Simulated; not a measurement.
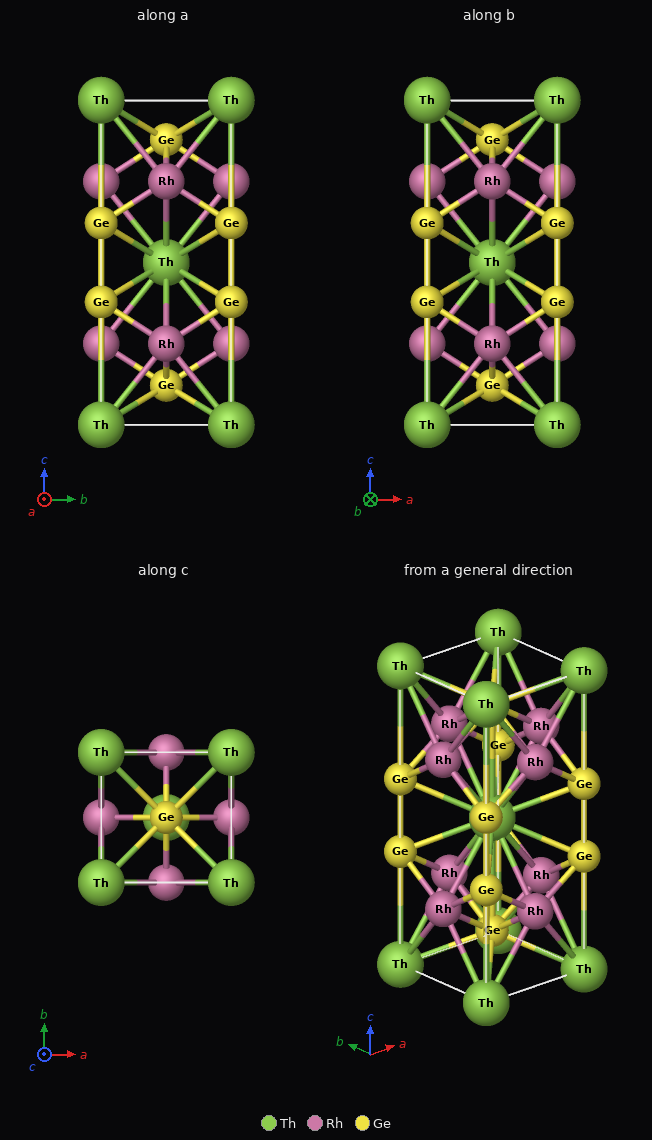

An orthographic ball-and-stick view of the structure, along the a axis, along the b axis, along the c axis and from a general direction. One conventional unit cell is framed, with atoms on its boundary repeated.

Q: What ratio of elements does the structure have?

A: ThGe$_{2}$Rh$_{2}$. The cell holds 2 Th, 4 Ge, 4 Rh, counting shared atoms by their share.

Q: Which space group does it belong to?

A: I4/mmm (No. 139), with Th on 2a, Rh on 4d and Ge on 4e.

Q: Which known structure type is this?

A: ThCr₂Si₂ type.

The structure comes from a structure type known for this compound. Earlier steps of the study may have refined or changed the cell and positions. The program was used for an electronic-structure calculation on it.

Timing: the PBE single point behind this (5 atoms in its input) took 47 s on 4 threads of Arm Neoverse V1, with a peak memory of 1.2 GiB. The host was shared, so the time is rough. The program was a development build.
